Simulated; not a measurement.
Molecular dynamics of MoS₂ (part 2 of 2)

Continued. System: MoS₂ (3 atoms in the cell). Method: DFT, PBEsol, plane waves, PAW, no spin polarisation; cutoff 420 eV, 6×6×6 k-mesh, Fermi–Dirac smearing of 0.039 eV. The structure was built on a prototype by a generator. The geometry comes from this level: r2scan-rvv10. It belongs to a series of runs on one base structure; here: NVT, Nosé–Hoover thermostat at 450 K.

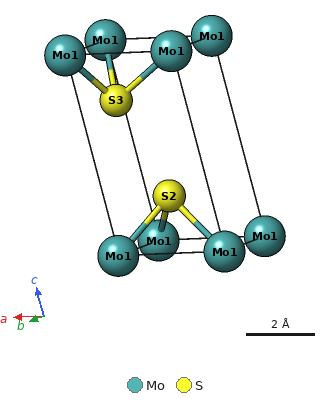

Figure 1. The geometry at step 11 of the log (ball-and-stick view of the reduced cell, seen at an oblique angle; atoms are numbered from 1 in the order of the input).

**File md.tsv**
```
# step	time_fs	lagrangian_ev	e_kin_ev	conserved_ev	temperature_k	n_scf	instantaneous_pressure_gpa	pulay_correction_pressure_gpa	volume_ang3	basis_selection	selection_volumetric_strain	selection_max_deviatoric_strain	pulay_correction_read	pulay_correction_kernel_widenings	a_ang	b_ang	c_ang	alpha_deg	beta_deg	gamma_deg	quantum_kinetic_energy_ev	gyration_radius_ang	target_temperature_k	e_deformation_potential
0	0.000000	-6.6701568804e3	1.1633399904e-1	-6.6700405464e3	450.0000	9	nan	nan	nan	nan	nan	nan	nan	nan	nan	nan	nan	nan	nan	nan	nan	nan	nan	0.0000000000e0
1	1.500000	-6.6701550930e3	1.1455560859e-1	-6.6700405375e3	443.1209	8	nan	nan	nan	nan	nan	nan	nan	nan	nan	nan	nan	nan	nan	nan	nan	nan	nan	0.0000000000e0
2	3.000000	-6.6701508766e3	1.1035577825e-1	-6.6700405219e3	426.8752	8	nan	nan	nan	nan	nan	nan	nan	nan	nan	nan	nan	nan	nan	nan	nan	nan	nan	0.0000000000e0
3	4.500000	-6.6701444661e3	1.0397001003e-1	-6.6700405007e3	402.1740	7	nan	nan	nan	nan	nan	nan	nan	nan	nan	nan	nan	nan	nan	nan	nan	nan	nan	0.0000000000e0
4	6.000000	-6.6701361878e3	9.5725440874e-2	-6.6700404750e3	370.2825	7	nan	nan	nan	nan	nan	nan	nan	nan	nan	nan	nan	nan	nan	nan	nan	nan	nan	0.0000000000e0
5	7.500000	-6.6701264404e3	8.6021534021e-2	-6.6700404463e3	332.7462	2	nan	nan	nan	nan	nan	nan	nan	nan	nan	nan	nan	nan	nan	nan	nan	nan	nan	0.0000000000e0
6	9.000000	-6.6701156745e3	7.5308631289e-2	-6.6700404157e3	291.3068	3	nan	nan	nan	nan	nan	nan	nan	nan	nan	nan	nan	nan	nan	nan	nan	nan	nan	0.0000000000e0
7	10.500000	-6.6701043701e3	6.4065723485e-2	-6.6700403846e3	247.8173	2	nan	nan	nan	nan	nan	nan	nan	nan	nan	nan	nan	nan	nan	nan	nan	nan	nan	0.0000000000e0
8	12.000000	-6.6700930156e3	5.2778697475e-2	-6.6700403544e3	204.1571	2	nan	nan	nan	nan	nan	nan	nan	nan	nan	nan	nan	nan	nan	nan	nan	nan	nan	0.0000000000e0
9	13.500000	-6.6700820869e3	4.1919802508e-2	-6.6700403263e3	162.1530	2	nan	nan	nan	nan	nan	nan	nan	nan	nan	nan	nan	nan	nan	nan	nan	nan	nan	0.0000000000e0
10	15.000000	-6.6700720279e3	3.1928952410e-2	-6.6700403013e3	123.5067	7	nan	nan	nan	nan	nan	nan	nan	nan	nan	nan	nan	nan	nan	nan	nan	nan	nan	0.0000000000e0
11	16.500000	-6.6700632343e3	2.3197476992e-2	-6.6700402803e3	89.7318	2	nan	nan	nan	nan	nan	nan	nan	nan	nan	nan	nan	nan	nan	nan	nan	nan	nan	0.0000000000e0
12	18.000000	-6.6700560388e3	1.6054628713e-2	-6.6700402641e3	62.1021	2	nan	nan	nan	nan	nan	nan	nan	nan	nan	nan	nan	nan	nan	nan	nan	nan	nan	0.0000000000e0
13	19.500000	-6.6700507002e3	1.0757173324e-2	-6.6700402530e3	41.6106	2	nan	nan	nan	nan	nan	nan	nan	nan	nan	nan	nan	nan	nan	nan	nan	nan	nan	0.0000000000e0
14	21.000000	-6.6700473953e3	7.4821299432e-3	-6.6700402475e3	28.9422	2	nan	nan	nan	nan	nan	nan	nan	nan	nan	nan	nan	nan	nan	nan	nan	nan	nan	0.0000000000e0
15	22.500000	-6.6700462144e3	6.3225556449e-3	-6.6700402476e3	24.4567	2	nan	nan	nan	nan	nan	nan	nan	nan	nan	nan	nan	nan	nan	nan	nan	nan	nan	0.0000000000e0
16	24.000000	-6.6700471595e3	7.2863228313e-3	-6.6700402531e3	28.1848	2	nan	nan	nan	nan	nan	nan	nan	nan	nan	nan	nan	nan	nan	nan	nan	nan	nan	0.0000000000e0
17	25.500000	-6.6700501464e3	1.0297750538e-2	-6.6700402637e3	39.8335	2	nan	nan	nan	nan	nan	nan	nan	nan	nan	nan	nan	nan	nan	nan	nan	nan	nan	0.0000000000e0
18	27.000000	-6.6700550095e3	1.5201906808e-2	-6.6700402790e3	58.8036	2	nan	nan	nan	nan	nan	nan	nan	nan	nan	nan	nan	nan	nan	nan	nan	nan	nan	0.0000000000e0
19	28.500000	-6.6700615089e3	2.1771356669e-2	-6.6700402982e3	84.2154	2	nan	nan	nan	nan	nan	nan	nan	nan	nan	nan	nan	nan	nan	nan	nan	nan	nan	0.0000000000e0
20	30.000000	-6.6700693410e3	2.9715130165e-2	-6.6700403207e3	114.9433	7	nan	nan	nan	nan	nan	nan	nan	nan	nan	nan	nan	nan	nan	nan	nan	nan	nan	0.0000000000e0
```

**Trajectory as extended XYZ (Å, eV, eV/Å), 20 of the 21 frames kept, from step=0 to step=20**
```
3
Lattice="1.5876 0.9166 6.1939 -1.5876 0.9166 6.1939 0.0000 -1.8332 6.1939" Properties=species:S:1:pos:R:3:forces:R:3 step=0 time_fs=0.0 energy=-6670.15688 temperature=450.0
Mo    0.0000    0.0000   -0.0003    0.0000   0.0000   0.0017
S     0.0000    0.0000    7.7486    0.0000   0.0000  -0.1436
S     0.0000    0.0000    4.6395    0.0000   0.0000   0.1419
3
Lattice="1.5876 0.9166 6.1939 -1.5876 0.9166 6.1939 0.0000 -1.8332 6.1939" Properties=species:S:1:pos:R:3:forces:R:3 step=1 time_fs=1.5 energy=-6670.15509 temperature=443.1
Mo    0.0008    0.0035   -0.0020   -0.0395  -0.1748   0.1275
S     0.0022   -0.0074    7.7530   -0.0115   0.1068  -0.2381
S    -0.0046   -0.0031    4.6403    0.0511   0.0680   0.1106
3
Lattice="1.5876 0.9166 6.1939 -1.5876 0.9166 6.1939 0.0000 -1.8332 6.1939" Properties=species:S:1:pos:R:3:forces:R:3 step=2 time_fs=3.0 energy=-6670.15088 temperature=426.9
Mo    0.0016    0.0070   -0.0037   -0.0796  -0.3458   0.2491
S     0.0044   -0.0147    7.7571   -0.0219   0.2105  -0.3253
S    -0.0091   -0.0062    4.6412    0.1015   0.1352   0.0762
3
Lattice="1.5876 0.9166 6.1939 -1.5876 0.9166 6.1939 0.0000 -1.8332 6.1939" Properties=species:S:1:pos:R:3:forces:R:3 step=3 time_fs=4.5 energy=-6670.14447 temperature=402.2
Mo    0.0023    0.0104   -0.0053   -0.1196  -0.5112   0.3649
S     0.0066   -0.0219    7.7610   -0.0313   0.3103  -0.4043
S    -0.0135   -0.0092    4.6422    0.1510   0.2009   0.0395
3
Lattice="1.5876 0.9166 6.1939 -1.5876 0.9166 6.1939 0.0000 -1.8332 6.1939" Properties=species:S:1:pos:R:3:forces:R:3 step=4 time_fs=6.0 energy=-6670.13619 temperature=370.3
Mo    0.0030    0.0137   -0.0069   -0.1591  -0.6695   0.4731
S     0.0088   -0.0289    7.7647   -0.0399   0.4054  -0.4745
S    -0.0179   -0.0121    4.6431    0.1990   0.2641   0.0014
3
Lattice="1.5876 0.9166 6.1939 -1.5876 0.9166 6.1939 0.0000 -1.8332 6.1939" Properties=species:S:1:pos:R:3:forces:R:3 step=5 time_fs=7.5 energy=-6670.12644 temperature=332.7
Mo    0.0037    0.0168   -0.0083   -0.1974  -0.8190   0.5722
S     0.0109   -0.0356    7.7680   -0.0478   0.4950  -0.5352
S    -0.0221   -0.0147    4.6441    0.2452   0.3240  -0.0370
3
Lattice="1.5876 0.9166 6.1939 -1.5876 0.9166 6.1939 0.0000 -1.8332 6.1939" Properties=species:S:1:pos:R:3:forces:R:3 step=6 time_fs=9.0 energy=-6670.11567 temperature=291.3
Mo    0.0044    0.0198   -0.0096   -0.2339  -0.9584   0.6610
S     0.0131   -0.0420    7.7710   -0.0552   0.5787  -0.5863
S    -0.0261   -0.0172    4.6451    0.2891   0.3797  -0.0747
3
Lattice="1.5876 0.9166 6.1939 -1.5876 0.9166 6.1939 0.0000 -1.8332 6.1939" Properties=species:S:1:pos:R:3:forces:R:3 step=7 time_fs=10.5 energy=-6670.10437 temperature=247.8
Mo    0.0050    0.0225   -0.0108   -0.2681  -1.0866   0.7383
S     0.0151   -0.0479    7.7736   -0.0624   0.6561  -0.6276
S    -0.0300   -0.0194    4.6460    0.3305   0.4305  -0.1107
3
Lattice="1.5876 0.9166 6.1939 -1.5876 0.9166 6.1939 0.0000 -1.8332 6.1939" Properties=species:S:1:pos:R:3:forces:R:3 step=8 time_fs=12.0 energy=-6670.09302 temperature=204.2
Mo    0.0055    0.0250   -0.0118   -0.2995  -1.2024   0.8033
S     0.0172   -0.0535    7.7757   -0.0695   0.7269  -0.6594
S    -0.0336   -0.0213    4.6468    0.3690   0.4755  -0.1439
3
Lattice="1.5876 0.9166 6.1939 -1.5876 0.9166 6.1939 0.0000 -1.8332 6.1939" Properties=species:S:1:pos:R:3:forces:R:3 step=9 time_fs=13.5 energy=-6670.08209 temperature=162.2
Mo    0.0060    0.0272   -0.0126   -0.3276  -1.3050   0.8551
S     0.0192   -0.0585    7.7775   -0.0768   0.7908  -0.6816
S    -0.0370   -0.0229    4.6475    0.4044   0.5142  -0.1734
3
Lattice="1.5876 0.9166 6.1939 -1.5876 0.9166 6.1939 0.0000 -1.8332 6.1939" Properties=species:S:1:pos:R:3:forces:R:3 step=11 time_fs=16.5 energy=-6670.06323 temperature=89.7
Mo    0.0067    0.0307   -0.0136   -0.3723  -1.4674   0.9171
S     0.0230   -0.0670    7.7795   -0.0924   0.8970  -0.6992
S    -0.0430   -0.0250    4.6486    0.4647   0.5703  -0.2180
3
Lattice="1.5876 0.9166 6.1939 -1.5876 0.9166 6.1939 0.0000 -1.8332 6.1939" Properties=species:S:1:pos:R:3:forces:R:3 step=12 time_fs=18.0 energy=-6670.05604 temperature=62.1
Mo    0.0069    0.0320   -0.0138   -0.3881  -1.5260   0.9268
S     0.0248   -0.0703    7.7798   -0.1012   0.9391  -0.6952
S    -0.0455   -0.0255    4.6489    0.4893   0.5869  -0.2316
3
Lattice="1.5876 0.9166 6.1939 -1.5876 0.9166 6.1939 0.0000 -1.8332 6.1939" Properties=species:S:1:pos:R:3:forces:R:3 step=13 time_fs=19.5 energy=-6670.05070 temperature=41.6
Mo    0.0070    0.0329   -0.0138   -0.3992  -1.5690   0.9222
S     0.0266   -0.0730    7.7796   -0.1108   0.9735  -0.6833
S    -0.0476   -0.0256    4.6491    0.5099   0.5955  -0.2389
3
Lattice="1.5876 0.9166 6.1939 -1.5876 0.9166 6.1939 0.0000 -1.8332 6.1939" Properties=species:S:1:pos:R:3:forces:R:3 step=14 time_fs=21.0 energy=-6670.04739 temperature=28.9
Mo    0.0071    0.0335   -0.0136   -0.4052  -1.5960   0.9035
S     0.0283   -0.0751    7.7790   -0.1213   1.0000  -0.6639
S    -0.0495   -0.0253    4.6491    0.5266   0.5960  -0.2396
3
Lattice="1.5876 0.9166 6.1939 -1.5876 0.9166 6.1939 0.0000 -1.8332 6.1939" Properties=species:S:1:pos:R:3:forces:R:3 step=15 time_fs=22.5 energy=-6670.04621 temperature=24.5
Mo    0.0070    0.0337   -0.0132   -0.4062  -1.6068   0.8711
S     0.0299   -0.0764    7.7779   -0.1329   1.0184  -0.6374
S    -0.0510   -0.0245    4.6490    0.5391   0.5884  -0.2337
3
Lattice="1.5876 0.9166 6.1939 -1.5876 0.9166 6.1939 0.0000 -1.8332 6.1939" Properties=species:S:1:pos:R:3:forces:R:3 step=16 time_fs=24.0 energy=-6670.04716 temperature=28.2
Mo    0.0069    0.0336   -0.0126   -0.4018  -1.6013   0.8255
S     0.0314   -0.0771    7.7764   -0.1456   1.0285  -0.6042
S    -0.0521   -0.0234    4.6487    0.5474   0.5729  -0.2213
3
Lattice="1.5876 0.9166 6.1939 -1.5876 0.9166 6.1939 0.0000 -1.8332 6.1939" Properties=species:S:1:pos:R:3:forces:R:3 step=17 time_fs=25.5 energy=-6670.05015 temperature=39.8
Mo    0.0067    0.0331   -0.0118   -0.3921  -1.5796   0.7675
S     0.0328   -0.0771    7.7745   -0.1594   1.0298  -0.5647
S    -0.0528   -0.0219    4.6482    0.5515   0.5497  -0.2028
3
Lattice="1.5876 0.9166 6.1939 -1.5876 0.9166 6.1939 0.0000 -1.8332 6.1939" Properties=species:S:1:pos:R:3:forces:R:3 step=18 time_fs=27.0 energy=-6670.05501 temperature=58.8
Mo    0.0064    0.0322   -0.0108   -0.3771  -1.5415   0.6980
S     0.0341   -0.0764    7.7722   -0.1744   1.0222  -0.5193
S    -0.0532   -0.0200    4.6476    0.5515   0.5193  -0.1787
3
Lattice="1.5876 0.9166 6.1939 -1.5876 0.9166 6.1939 0.0000 -1.8332 6.1939" Properties=species:S:1:pos:R:3:forces:R:3 step=19 time_fs=28.5 energy=-6670.06151 temperature=84.2
Mo    0.0060    0.0310   -0.0097   -0.3568  -1.4874   0.6179
S     0.0353   -0.0750    7.7695   -0.1905   1.0053  -0.4683
S    -0.0532   -0.0178    4.6469    0.5474   0.4820  -0.1497
3
Lattice="1.5876 0.9166 6.1939 -1.5876 0.9166 6.1939 0.0000 -1.8332 6.1939" Properties=species:S:1:pos:R:3:forces:R:3 step=20 time_fs=30.0 energy=-6670.06934 temperature=114.9
Mo    0.0055    0.0294   -0.0084   -0.3314  -1.4174   0.5285
S     0.0364   -0.0729    7.7665   -0.2077   0.9788  -0.4120
S    -0.0528   -0.0152    4.6461    0.5391   0.4386  -0.1165
```

The run was set up as follows.

**The input**
```yaml
crystal:
  lattice:
    - [1.5875907325, 0.9165959368, 6.1939396414]
    - [-1.5875907325, 0.9165959368, 6.1939396414]
    - [0.0, -1.8331918736, 6.1939396414]
  atoms:
    - { symbol: Mo, position: [-1.46007e-05, -1.46007e-05, -1.46007e-05] }
    - { symbol: S, position: [0.4170015116, 0.4170015116, 0.4170015116] }
    - { symbol: S, position: [0.2496797557, 0.2496797557, 0.2496797557] }
kpoints:
  mp_grid: { grid: [6, 6, 6] }
hamiltonian:
  xc: pbesol
scf:
  occupations: { method: fermi_dirac, width: 0.039 }
md:
  ensemble: nvt_nose_hoover
  temperature: 450
  timestep: 1.5
  n_steps: 20
  initial_velocities: maxwell_boltzmann
  seed: 5093
```

Launched with:
```bash
dft run input.yaml --threads 4 --pin off --max-ram 3686MiB --backend cpu --events-out ev --progress --plain --runs-dir out
```

**Key numbers**

| quantity | value |
| --- | --- |
| outcome | finished |
| mean temperature over the second half | 63 K |
| trajectory | 20 steps, 30 fs |
| ensemble | nvt_nose_hoover |
| temperature in the input | 450 K |
| time step | 1.5 fs |
| space group of the start (tolerance 0.01 Å) | R3m (160) |
| electrons treated | 26 |
| potential energy (free energy of the electrons) (last step) | −6670.0693 eV |
| Fermi energy (last step) | 11.080 eV |
| largest force (length of the vector) (last step) | 1.549 eV/Å |
| hardware | 4 threads of Arm Neoverse V2, 112 GiB of memory available, shared host |
| wall time | 27 s (CPU time 1.8 min) |
| peak memory | 0.49 GiB |

**Remarks**

So short a trajectory is not equilibrated. The mean temperature stays far from the 450 K of the thermostat over the second half: the run isn't equilibrated.
